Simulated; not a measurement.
```
Na Bi
1.0
     0.00000   -3.80187   -3.80187
     0.00000    3.80187   -3.80187
     7.52771    0.00000    0.00000
Na Bi
6 2
Direct
  0.50000 0.00000 0.25000
  0.00000 0.50000 0.75000
  0.50000 0.00000 0.75000
  0.00000 0.50000 0.25000
  0.50000 0.50000 0.00000
  0.00000 0.00000 0.50000
  0.50000 0.50000 0.50000
  0.00000 0.00000 0.00000
```

Space group I4/mmm; started from the cubic alkali pnictide (D0_3 / full Heusler) prototype, which need not be the ambient phase; changed on purpose from its base cell (uniaxial x strain -1.0%).

Level of theory: DFT, PBE, plane waves, PAW.

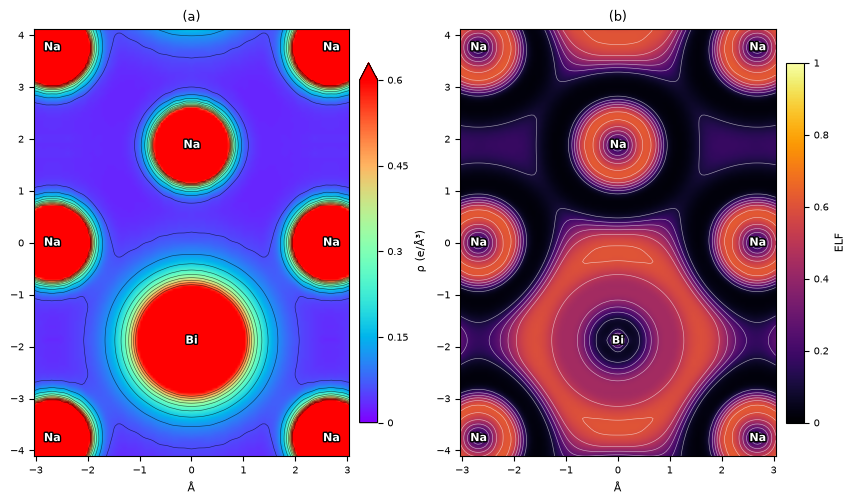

Na$_{3}$Bi. (a) valence electron density; (b) electron localisation function on the (100) plane of the conventional cell.

Question: Describe what can be read from this map.

Answer: Atoms in the plane: Na and Bi. Na–Bi (3.28 Å): ρ is about 0.13 e/Å³ halfway, with its minimum of 0.07 e/Å³ about 1.2 Å from Na; the ELF peaks at about 0.60 in the valence shell of Bi, 1.5 Å from its nucleus, and is about 0.55 at the midpoint. Na–Bi (3.76 Å): ρ at the midpoint is about 0.08 e/Å³, with its minimum of 0.04 e/Å³ about 1.4 Å from Na; the ELF peaks at about 0.60 in the valence shell of Bi, 1.7 Å from its nucleus, and is about 0.60 at the midpoint. Between the atoms the lowest density in this plane is 0.03 e/Å³. The features right at Na lie inside the PAW spheres, where the map follows smoothed inner orbitals and isn't to be read closely.

Time and hardware: the PBE single point behind this (4 atoms in its input) took 3.3 s of wall time on 2 threads (processor not recorded). The command was `dft run input.yaml --threads 2 --pin off --max-ram 2211MiB --backend cpu --events-out ev --progress --plain --runs-dir out`. The program was a development build.
